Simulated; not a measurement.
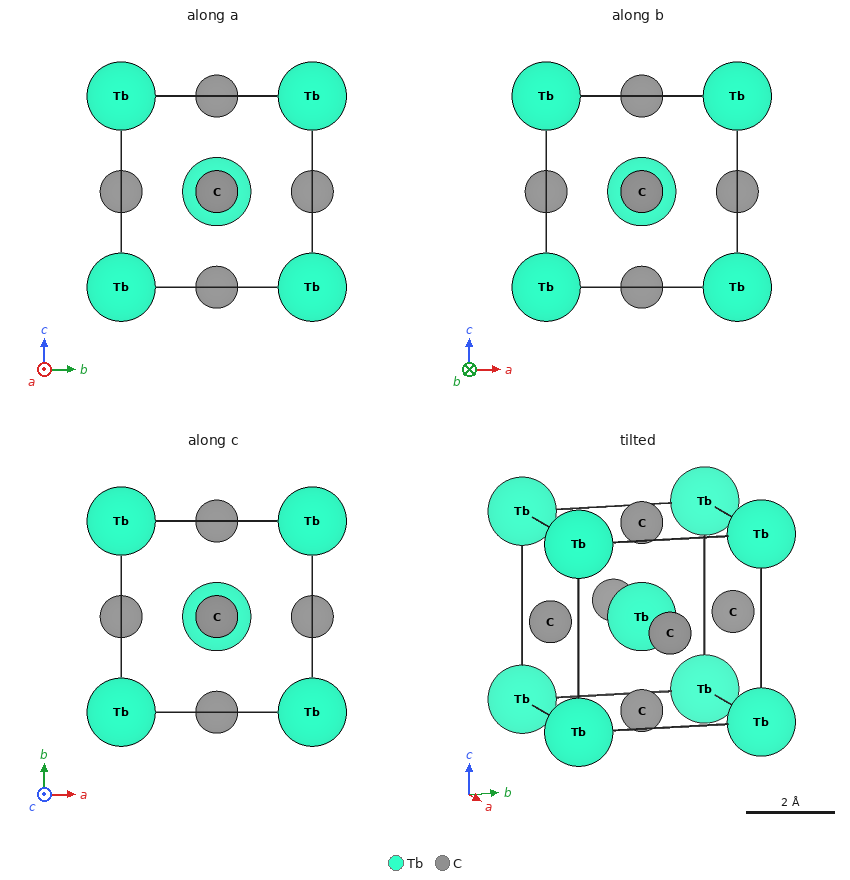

The crystal in a spheres-only representation, seen along the a axis, along the b axis, along the c axis and slightly off an axis. One conventional unit cell is framed, with atoms on its boundary repeated.

Lattice parameters: a = 4.374 Å, b = 4.374 Å, c = 4.374 Å, α = 90.00°, β = 90.00°, γ = 90.00°. Put a along x and b in the xy plane.

### Transcribe the picture into a POSCAR file.

```
Tb C
1.0
     4.374    0.000    0.000
     0.000    4.374    0.000
     0.000    0.000    4.374
Tb C
2 3
Direct
  0.0000 0.0000 0.0000
  0.5000 0.5000 0.5000
  0.0000 0.5000 0.5000
  0.5000 0.0000 0.5000
  0.5000 0.5000 0.0000
```

The structure comes from a random cell made by a generator, so it need not be a real form of the compound. This is the structure after a relaxation with the program, DFT PBE, scalar-relativistic, plane waves, PAW; 4f electrons in the core of a trivalent norm-conserving potential.

Cost: the PBE cell relaxation behind this (5 atoms in its input) took 80 s of wall time on one thread of Intel Xeon at 2.5 GHz (Skylake/Cascade Lake), with a peak memory of 0.44 GiB. The host was shared, and the program was a development build.
